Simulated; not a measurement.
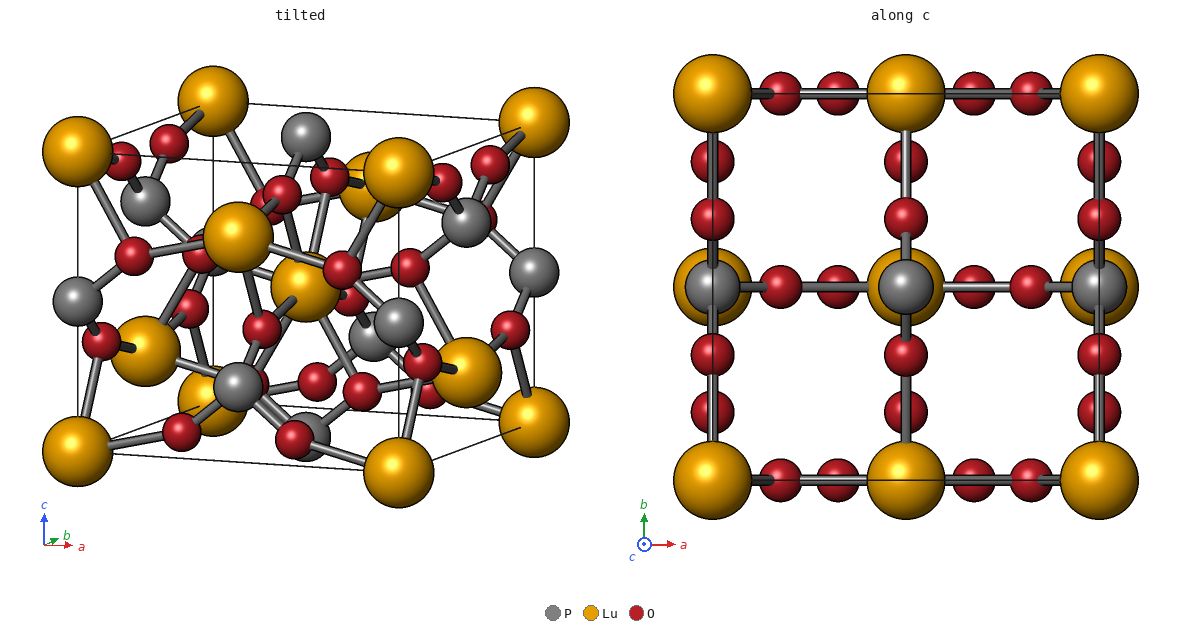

We look at a ball-and-stick model of the crystal slightly off an axis and along the c axis. The edges of the conventional unit cell are marked.

LuPO₄, space group I4_1/amd (No. 141), a = 6.882 Å, b = 6.882 Å, c = 5.997 Å, α = 90.00°, β = 90.00°, γ = 90.00°. The initial geometry was a structure type known for this compound. Earlier steps of the study may have refined or changed the cell and positions. It went into a calculation with the program.

This one geometry was computed with an electronic-structure code (DFT, plane waves, PAW) at five levels of theory: PBE with spin-orbit coupling, PBEsol, PBE, LDA and r2SCAN.

Q: Which level gives the highest pressure at this volume, and what does that say about its equilibrium volume?

A: Highest: PBE with spin-orbit coupling (-0.1 GPa) and PBE (0.0 GPa), which points to the largest equilibrium volume. Lowest, with the smallest volume: LDA (-11.0 GPa). Levels within 0.5 GPa of each other can't be told apart.

Q: How does the band gap change with the level of theory?

A: LDA: a gap of 5.63 eV on the k-mesh; PBEsol: a gap of 5.69 eV on the k-mesh; PBE: a gap of 5.83 eV, direct; PBE with spin-orbit coupling: a gap of 5.83 eV on the k-mesh; r2SCAN: a gap of 6.55 eV on the k-mesh.

Q: Collect the results in a table.

A:
| level | cutoff (eV) | k-mesh of the run's cell | gap (eV) | pressure (GPa) |
| --- | --- | --- | --- | --- |
| PBE with spin-orbit coupling | 420 | 6×6×6 | 5.83 | -0.1 |
| PBEsol | 420 | 6×6×6 | 5.69 | -5.3 |
| PBE | 420 | 6×6×6 | 5.83 | 0.0 |
| LDA | 420 | 6×6×6 | 5.63 | -11.0 |
| r2SCAN | 500 | 6×6×6 | 6.55 | -6.1 |

Gaps are taken on the k-mesh, the band path or extra points of each run.

Wall time of the runs with 12 atoms in the input: LDA single point, 7.5 s; PBEsol single point, 7.6 s; r2SCAN single point, 15 s; PBE single point, 31 s; PBE single point with spin-orbit coupling, 77 s. They ran on 4 threads of Arm Neoverse V2. Launch command: `dft run input.yaml --threads 4 --pin off --max-ram 8192MiB --backend cpu --events-out ev --progress --plain --runs-dir out`. Each time covers all that its run computed. The hosts were shared with other jobs. The program was a development build.
